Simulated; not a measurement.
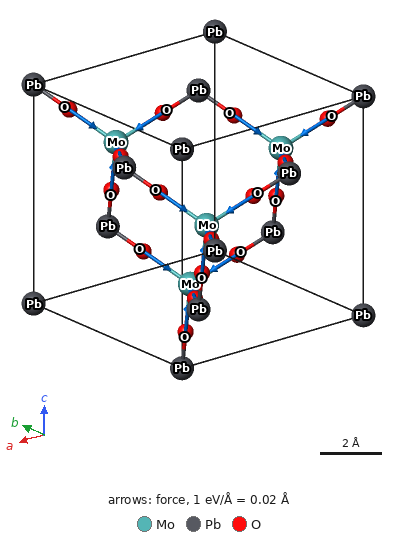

Starting geometry of crystalline MoPbO4 (a generated structure, set up in F-43m) (coarse preliminary run) with the computed forces as blue arrows. A ball-and-stick model of the conventional cell (4 times the calculation's cell), seen from a free direction. Lengths and directions refer to the drawn axes.

Level of theory: DFT PBE, scalar-relativistic, plane waves, PAW. (plane-wave cutoff 420 eV; k-point mesh 4 × 4 × 4; occupations gaussian; smearing width 0.1 eV; collinear spin; cell and atoms relaxed; force threshold 0.04 eV/Å; at most 70 steps)

**Is this structure relaxed? If not, where do the atoms go?**

It isn't relaxed: the largest force vector, on O atoms, is 56.16 eV/Å. The atoms end up moving mostly along the starting forces (cosine between the two patterns 1.00). The largest moves relative to the cell, 0.59 Å, are those of O atoms. Mo and Pb stay in place. Cell: a = b = c 7.689 → 9.632 Å (+25.3 %). Volume +96.6 %. Some distances before and after: O–Pb 1.442 → 2.395 Å, Mo–O 1.887 → 1.776 Å. The space group stays F-43m (No. 216). The energy falls by 8264 meV per atom in 10 accepted moves (13 points after the start). The largest force component goes from 32 to 0.0011 eV/Å. The pressure goes from 163.73 to 0.08 GPa. At 3 points the geometry stayed and the basis and grid were re-selected for the new cell (energy shift of 297 meV per atom at most each time). The program noted that the starting moments weren't kept. The run took 2.5 min on 1 thread of AMD EPYC 7R43 64-Core Processor (Zen 3), with other jobs on the host, peak memory 0.54 GiB.
